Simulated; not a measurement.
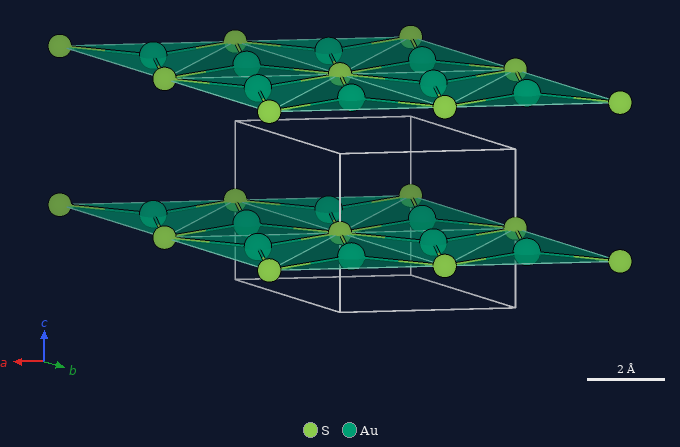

**Figure 1.** The structure as given in the input (polyhedral view of the cell of the calculation, repeated 2 × 2 × 2, seen at an oblique angle; polyhedra are completed across the faces of the cell).

## Run report: Au2S, geometry relaxation

Au2S (P6/mmm, 3 atoms in the cell), computed with DFT PBE, scalar-relativistic, plane waves, PAW, no spin polarisation.

The structure was made by a generator, so it may or may not be a known phase.

Input:
```yaml
crystal:
  lattice:
    - [4.61104097, 0.0, 0.0]
    - [-2.305520485, 3.9932786179, 0.0]
    - [0.0, 0.0, 4.2601284531]
  atoms:
    - { symbol: S, position: [0.0, 0.0, 0.5] }
    - { symbol: Au, position: [0.3333333333, 0.6666666667, 0.5] }
    - { symbol: Au, position: [0.6666666667, 0.3333333333, 0.5] }
basis:
  ecutwfc: 420
kpoints:
  mp_grid: { grid: [12, 12, 12] }
hamiltonian:
  xc: pbe
scf:
  occupations: { method: gaussian, width: 0.1 }
output:
  forces: true
  stress: true
  eigenvalues: true
  write_density: true
  write_potential: true
  elf: true
  volumetric_format: npy
relax:
  adjacent_minimum: "off"
  f_tol: 0.01
  max_steps: 80
  cell: { stress_tol: 0.05 }
```

Command:
```bash
dft run input.yaml --threads 1 --pin off --max-ram 2048MiB --backend cpu --events-out ev --progress --plain --runs-dir out
```

The program's output:
```
Engine: dft, aarch64-unknown-linux-gnu
Pseudopotentials: kind: paw
Pseudopotential: S, paw, valence charge 6, recommended cutoff 420 eV (normal), S.paw
Pseudopotential: Au, paw, valence charge 19, recommended cutoff 420 eV (normal), Au.paw
Functional definition: PBE
  parameter kappa = 0.804
  parameter beta = 0.06672455060314922
  exchange = pbe_x(kappa = kappa, mu = beta*pi^2/3)
  correlation = pbe_c(beta = beta)
Crystal: 3 atoms, lattice volume = 78.442 Å³
Basis set: ecut = 420 eV, 1533 PW (Γ), exchange–correlation on 64×64×60 points (8 copies of the dense FFT grid, shifted against one another)
Bands: 27, of which v1, the nominal top of the filled ones, is band 22 counted from 1 (21 counted from 0)
Symmetry: 24 space group operations
Space group: P6/mmm (ITA 191), of the structure as read, at distance tolerance 4.3e-5 Å
k-points: 133 of 1728
Non-local potential: S, projectors of the file, l = 0: 2, l = 1: 2, l = 2: 2
Non-local potential: Au, projectors of the file, l = 0: 3, l = 1: 2, l = 2: 2, l = 3: 1
PAW form: soft (Blöchl's): semilocal exchange-correlation on the pseudo side does not see the compensation charge
PAW one-centre angular grid: S, 110 points (default); XC on 64 Gauss nodes
PAW one-centre angular grid: Au, 590 points (default); XC on 64 Gauss nodes
Initial density: superposition of atomic densities (neutral atoms: chi_scale 0, normalization atom), corrected by the library's trained network
Initial wavefunctions: pseudopotential atomic-orbital guess
Functional: x = pbe(κ = 0.804, μ = 0.2195149727645171), c = pbe(β = 0.06672455060314922)
SCF iter   1: F=—  HF=-27199.412559 eV  |F-HF|=—  |Δ(HF+E_count)|=         —  Δρ=2.95e-3  dr2=9.93e-3  ethr=1.77e-3  ⟨swp⟩=5.6  Hψ=15446  notcnv=0
preconditioner: auto → LDOS  [metal: Δε(μ)=0.013 eV  Ē_g=8.730 eV  σ=0.100 eV  W_gap=0.08  n_scr=20 (ndim 8)  ℏωp=22.2 eV  f_vac=0.226  D(μ)=1.21/eV (n_scr^D=8)  β→1.0]
SCF iter   2: F=—  HF=-27199.413005 eV  |F-HF|=—  |Δ(HF+E_count)|=   4.47e-4  Δρ=1.13e-3  dr2=8.26e-4  ethr=2.26e-5  ⟨swp⟩=2.0  Hψ=6739  notcnv=0  defer=26
SCF iter   3: F=—  HF=-27199.413007 eV  |F-HF|=—  |Δ(HF+E_count)|=   1.09e-6  Δρ=8.58e-4  dr2=6.20e-4  ethr=1.88e-6  ⟨swp⟩=2.0  Hψ=6181  notcnv=0  defer=26
SCF iter   4: F=—  HF=-27199.412826 eV  |F-HF|=—  |Δ(HF+E_count)|=   1.81e-4  Δρ=6.99e-5  dr2=4.43e-6  ethr=1.41e-6  ⟨swp⟩=2.5  Hψ=5936  notcnv=0  defer=26
SCF iter   5: F=—  HF=-27199.412838 eV  |F-HF|=—  |Δ(HF+E_count)|=   1.24e-5  Δρ=1.45e-5  dr2=1.28e-7  ethr=1.01e-8  ⟨swp⟩=2.0  Hψ=5566  notcnv=0  defer=26
SCF iter   6: F=-27199.412838 eV  HF=-27199.412838 eV  |F-HF|=8.66e-10  |Δ(HF+E_count)|=   6.91e-8  Δρ=1.81e-6  dr2=1.04e-9  ethr=2.27e-10  ⟨swp⟩=11.8  Hψ=25279  notcnv=0
SCF 1 converged in 6 iterations: F = -27199.412838 eV  dr2 = 1.04e-9
  greatest PAW one-centre occupation: 1.000 electrons in one spin orbital (limit 2), on the Au atom at site 2 (counted from 0), in its partial waves of l = 0
relax step   1: F+E_penalty+E_count = -27199.41283836 eV  Δ(F+E_penalty+E_count) = +0.000e0 eV  max|allowed force component| = 1.850e-17 eV/Å  Δτ_max = 0.0000 Å  P = +0.015 GPa  Ω = 78.442 Å³  (6 SCF iters, dr2 threshold 1.00e-7 eV, accepted)
Initial density: handed on by an earlier stage of this run
Initial wavefunctions: pseudopotential atomic-orbital guess (no wavefunctions were taken with the density)
iter 1 solved again at ethr=9.98e-8 eV; its pass at ethr=3.10e-3 eV (dr2=4.39e-5 eV) is discarded
SCF iter   1: F=—  HF=-27199.412827 eV  |F-HF|=—  |Δ(HF+E_count)|=         —  Δρ=2.45e-6  dr2=1.90e-9  ethr=9.98e-8  ⟨swp⟩=3.8  Hψ=24987  notcnv=0
eigensolver tolerance schedule: the retry pair's looser diagonalisation over-reported the residual by 23093.22 of it (diagonalisation noise at 2.90 of the residual, at the tolerance the schedule requests for it); recorded, not acted on — ethr = c·dr2/N_el stays at c = 1.0e-1
preconditioner: auto → LDOS  [metal: Δε(μ)=0.004 eV  Ē_g=8.746 eV  σ=0.100 eV  W_gap=0.02  n_scr=20 (ndim 8)  ℏωp=22.2 eV  f_vac=0.222  D(μ)=1.21/eV (n_scr^D=8)  β→1.0]
SCF iter   2: F=—  HF=-27199.412838 eV  |F-HF|=—  |Δ(HF+E_count)|=   1.11e-5  Δρ=1.69e-6  dr2=1.45e-9  ethr=4.32e-12  ⟨swp⟩=3.9  Hψ=9467  notcnv=0
SCF iter   3: F=—  HF=-27199.412838 eV  |F-HF|=—  |Δ(HF+E_count)|=  2.36e-10  Δρ=6.91e-7  dr2=2.99e-10  ethr=3.30e-12  ⟨swp⟩=2.0  Hψ=5399  notcnv=0
SCF iter   4: F=-27199.412838 eV  HF=-27199.412838 eV  |F-HF|=2.55e-11  |Δ(HF+E_count)|=  1.31e-10  Δρ=1.79e-7  dr2=2.94e-11  ethr=1.00e-12  ⟨swp⟩=5.4  Hψ=18798  notcnv=0
SCF 2 converged in 4 iterations: F = -27199.412838 eV  dr2 = 2.94e-11
relax step   2: F+E_penalty+E_count = -27199.41283836 eV  Δ(F+E_penalty+E_count) = -2.474e-10 eV  max|allowed force component| = 2.544e-17 eV/Å  Δτ_max = 0.0000 Å  P = +0.015 GPa  Ω = 78.442 Å³  stress off target by 3.01e-2 GPa  SCF on the basis re-selected at this cell (its energy is not comparable with the rows above)  (4 SCF iters)
```

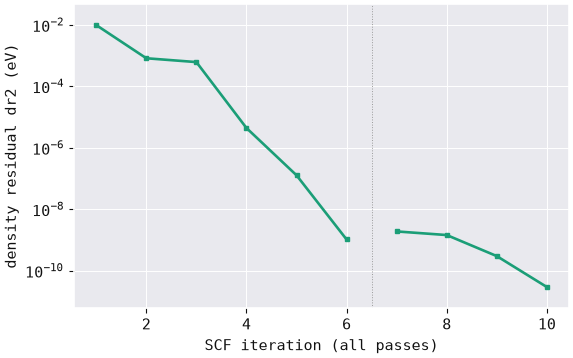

**Figure 2.** Convergence of the self-consistent field: density residual dr2 against the SCF iteration. The dotted lines part the SCF passes of the relaxation: geometry steps, rejected trials and re-solves on a re-selected basis. The passes take 6 and 4 iterations.

```
basis re-selected at this cell: Δ(F+E_penalty+E_count) = -2.474e-10 eV, ΔP = +0.000 GPa vs the last step (what re-selecting the basis moved, of the pressure what is left beyond the Pulay correction that the steps carried, after the strain that the cell walked since its last selection, with what the two solves' SCF thresholds leave and, on support functions, any second-order correction that the steps lacked; it is no measure of the basis error at this ecutwfc). This SCF's stress stands 3.01e-2 GPa from its target on what of the cell is left free (relax.cell.stress_tol is 5.00e-2 GPa) and its largest allowed force component is 2.54e-17 eV/Å (relax.f_tol is 1.00e-2 eV/Å): within both
SCF converged after 4 iterations
Free energy (F): -27199.412838 eV
Harris-Foulkes:  -27199.412838 eV  (|F-HF|=2.55e-11)
Internal energy: -27199.406770 eV  (E = F + TS)
E sigma→0 (E₀):  -27199.409804 eV
Entropy (-TS):   -0.006068 eV (-2.023 meV/atom)
Fermi energy:    8.540562 eV
--- Per-component energies (eV) ---
  E_band       = -837.143389
  E_kinetic    = 1314.313877
  E_local      = -6403.040313  (includes V_loc(G=0)·N_el)
  E_nonlocal   = 177.818122
  E_hartree    = 2718.815579
  E_xc         = -550.505918
  E_vxc        = -634.192377  (∫ρ·V_xc dr)
  E_paw        = -20014.475560  (= ΣΔE_a)
  E_vpaw       = -729.677202  (= ΣTr[D̂ρ^β])
  E_aug_tail   = 0.002806  (compensation charges beyond the density's cutoff)
  E_ewald      = -4442.335365
  E_smearing   = -0.006068  (= −TS)
  E_closure    = 0.000000  (closes the sum)
  Σ components = -27199.412838   (vs F -27199.412838, Δ=0.00e0)
--- Forces (eV/Å), atoms counted from 1 ---
  atom   1  S      0.00000000    -0.00000000     0.00000000
  atom   2  Au     0.00000000     0.00000000     0.00000000
  atom   3  Au     0.00000000    -0.00000000    -0.00000000
  max |Σ_I F_I| component: 6.48e-17 eV/Å
--- Stress (GPa, compression-positive) ---
        0.008212      -0.000000       0.000000
       -0.000000       0.008212      -0.000000
       -0.000000      -0.000000       0.030068
  P = ⅓ Tr σ = 0.0155 GPa (0.155 kbar)
--- Band table (eV; the first three rows and the last of 133) ---
  k-point 0: bands = ["-96.4107", "-96.3898", "-48.0996", "-48.0996", "-47.9016", "-47.9016", "-47.6156", "-47.5758", "-4.6787", "2.5241", "2.5241", "4.2571", "4.2571", "4.4830", "4.6411", "4.6411", "5.6065", "6.0037", "6.0037", "6.0243", "6.9581", "9.6989", "9.6989", "12.7612", "12.7612", "14.0671", "15.3282"]
  k-point 1: bands = ["-96.4107", "-96.3898", "-48.0996", "-48.0996", "-47.9016", "-47.9016", "-47.6156", "-47.5759", "-4.6735", "2.5267", "2.5267", "4.2579", "4.2579", "4.4909", "4.6339", "4.6339", "5.6322", "5.9992", "5.9992", "6.0424", "6.9119", "9.7019", "9.7019", "12.7915", "12.7915", "14.0998", "14.6124"]
  k-point 2: bands = ["-96.4107", "-96.3898", "-48.0996", "-48.0996", "-47.9015", "-47.9015", "-47.6157", "-47.5759", "-4.6590", "2.5339", "2.5339", "4.2601", "4.2601", "4.5120", "4.6141", "4.6141", "5.6997", "5.9870", "5.9870", "6.0925", "6.7983", "9.7101", "9.7101", "12.8755", "12.8755", "13.8393", "14.1986"]
  k-point 132: bands = ["-96.4002", "-96.4002", "-48.1203", "-48.0010", "-48.0010", "-47.8806", "-47.5961", "-47.5961", "-4.0910", "2.6441", "2.6441", "3.5014", "3.6774", "4.1568", "4.1568", "5.0145", "5.0145", "6.2084", "6.2084", "6.3714", "6.9429", "7.5631", "12.2626", "12.2626", "13.0896", "13.0896", "14.3265"]
--- Relaxed structure (1 steps of the walk, 1 accepted, 1 SCFs on fresh bases) ---
  F+E_penalty+E_count = -27199.41283836 eV   max|allowed force component| = 2.544e-17 eV/Å   (the final SCF, on the basis selected at the relaxed cell)
  cell:  # Å, volume = 78.4425 Å³
    - [4.611040969993742, 0.0, 0.0]
    - [-2.305520484996871, 3.9932786179054203, 0.0]
    - [0.0, 0.0, 4.2601284531]
  atoms:
    - { symbol: S, position: [0.0, 0.0, 0.5] }
    - { symbol: Au, position: [0.33333333333333337, 0.6666666666666667, 0.5] }
    - { symbol: Au, position: [0.6666666666666666, 0.33333333333333337, 0.5] }
```

Trajectory as extended XYZ (Å, eV, eV/Å), 2 frames, from step=1 to step=2:
```
3
Lattice="4.6110 0.0000 0.0000 -2.3055 3.9933 0.0000 0.0000 0.0000 4.2601" Properties=species:S:1:pos:R:3:forces:R:3 step=1 energy=-27199.41284 pressure_GPa=0.02
S     0.0000    0.0000    2.1301    0.0000   0.0000   0.0000
Au    0.0000    2.6622    2.1301    0.0000   0.0000   0.0000
Au    2.3055    1.3311    2.1301    0.0000   0.0000   0.0000
3
Lattice="4.6110 0.0000 0.0000 -2.3055 3.9933 0.0000 0.0000 0.0000 4.2601" Properties=species:S:1:pos:R:3:forces:R:3 step=2 energy=-27199.41284 pressure_GPa=0.02
S     0.0000    0.0000    2.1301    0.0000   0.0000   0.0000
Au    0.0000    2.6622    2.1301    0.0000   0.0000   0.0000
Au    2.3055    1.3311    2.1301    0.0000   0.0000   0.0000
```

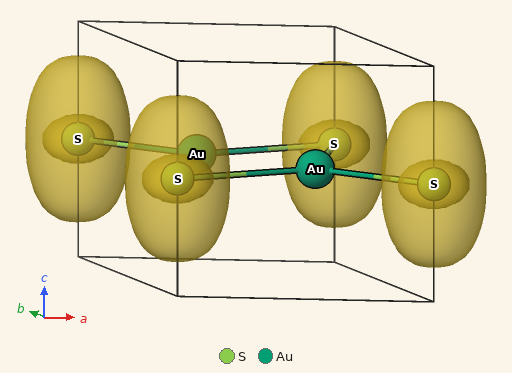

**Figure 3.** Isosurface of the electron localisation function at 0.7 (yellow), seen slightly off an axis. Core shells and regions of very low density are left out. Sticks mark near contacts. The outline is the cell set on symmetry axes. Values along some short contacts: Au–S (2.66 Å): the ELF peaks at about 0.75 in the valence shell of S, 0.8 Å from its nucleus, and drops to about 0.20 between the two atoms. In a PAW calculation such maps are meaningful between the atoms, not at the nuclei.

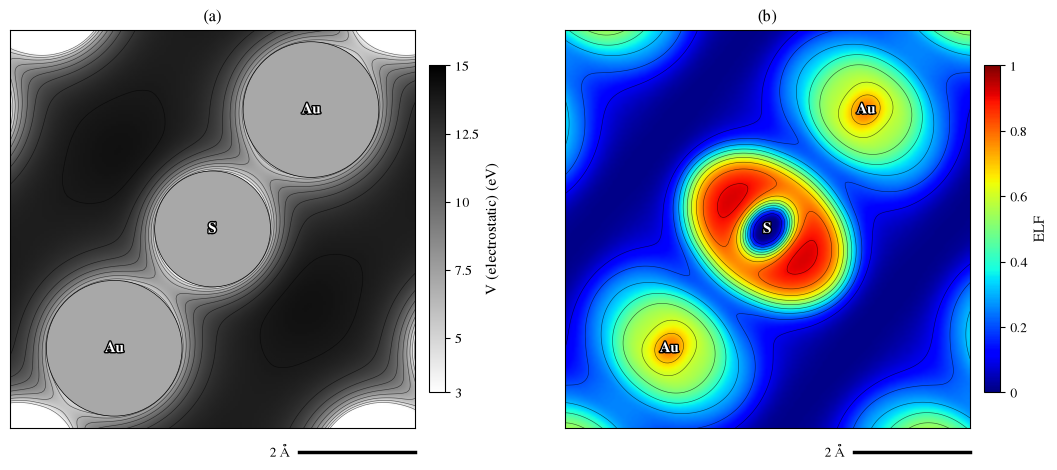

**Figure 4.** (a) electrostatic potential energy of an electron; (b) electron localisation function on the (111) plane of the conventional cell. Grey discs, where drawn, cover atomic cores. The plane passes through S and Au nuclei. Au–S (2.66 Å): the ELF peaks at about 0.75 in the valence shell of S, 0.8 Å from its nucleus, and drops to about 0.20 between the two atoms. The strong features right at Au lie inside the PAW spheres (semicore, d or f shells) and say nothing about bonding. Outside the cores the potential energy rises away from the atoms and is highest about 2.1 Å from the nearest atoms; outside the discs it spans about 11 eV, and its zero is arbitrary.

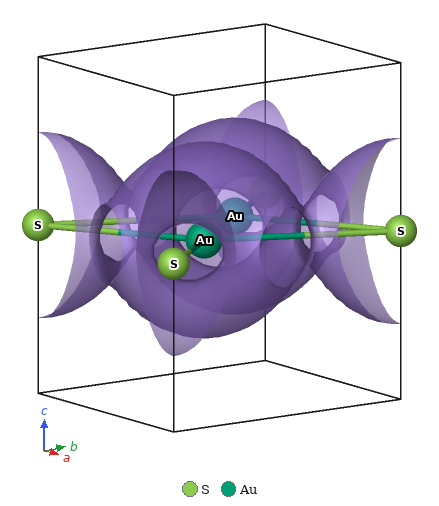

**Figure 5.** Isosurface of the valence electron density at 0.3 e/Å³ (purple), seen slightly off an axis. Sticks mark near contacts. The outline is the cell set on symmetry axes. At this value the density is joined into sheets; it holds about 90 % of the electrons treated as valence (semicore included). On the grid the lowest density along these lines, outside the cores, is 0.35 e/Å³ (Au–S, 2.66 Å).

Key numbers:

```json
{"quantity": "outcome", "value": "converged"}
{"quantity": "space group (tolerance 0.01 Å)", "value": "P6/mmm (191)"}
{"quantity": "electrons treated", "value": "44"}
{"quantity": "free energy", "value": "−27199.4128 eV"}
{"quantity": "Fermi energy", "value": "8.541 eV"}
{"quantity": "gap on the k-point mesh", "value": "none (metallic)"}
{"quantity": "pressure", "value": "0.02 GPa"}
{"quantity": "final volume", "value": "78.44 Å³"}
{"quantity": "largest force (length of the vector) at the end", "value": "under 0.001 eV/Å"}
{"quantity": "final cell", "value": "a = 4.611 Å, b = 4.611 Å, c = 4.260 Å, α = 90.00°, β = 90.00°, γ = 120.00°"}
{"quantity": "hardware", "value": "1 thread of Arm Neoverse V2, 24 GiB of memory available, shared host"}
{"quantity": "wall time", "value": "28 s"}
{"quantity": "peak memory", "value": "0.49 GiB"}
```

Spin–orbit coupling is left out, which matters for Au.
